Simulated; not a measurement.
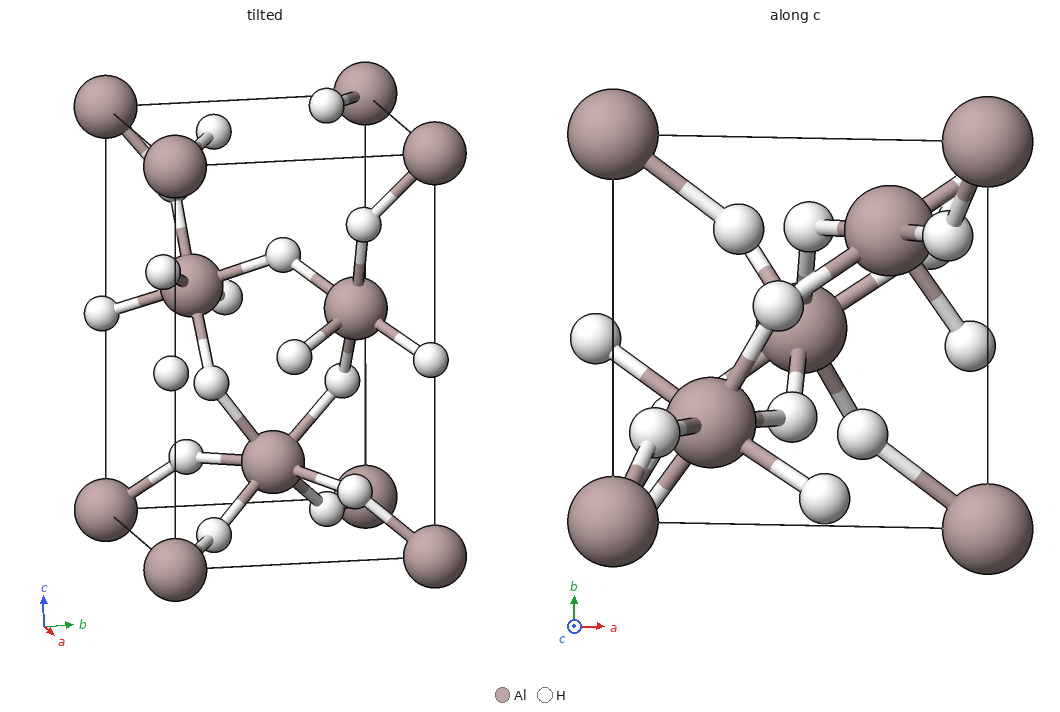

Crystal structure, ball-and-stick style, seen slightly off an axis and along the c axis. The frame is the unit cell; atoms at its boundary are shown with their periodic copies.

AlH3, a = 4.37 Å, b = 4.51 Å, c = 6.91 Å, α = 91.06°, β = 90.13°, γ = 91.15°.

Run with DFT PBE, scalar-relativistic, plane waves, PAW and these settings: a basis cut at 420 eV, a 6×6×4 k-point grid, no spin polarisation.

Question: Metal or not?

Answer: A semiconductor at this level, with a gap of 1.87 eV on the k-mesh (the true edges may lie between mesh points, so the gap can be somewhat smaller).

Question: What is the mean of the ε∞ tensor's diagonal?

Answer: ε∞ averages 5.0.

It goes back to a structure type filled with these elements by a generator (whether the compound takes this form wasn't checked). Earlier steps of the study may have refined or changed the cell and positions. A calculation with the program used it as input.

Cost: the PBE phonon run behind this took 15 min on one thread of Arm Neoverse V1, with a peak memory of 1.2 GiB. Command: `dft run input.yaml --threads 1 --pin off --max-ram 2560MiB --backend cpu --events-out ev --progress --plain --runs-dir out`. The host was shared with other jobs. The program was a development build.
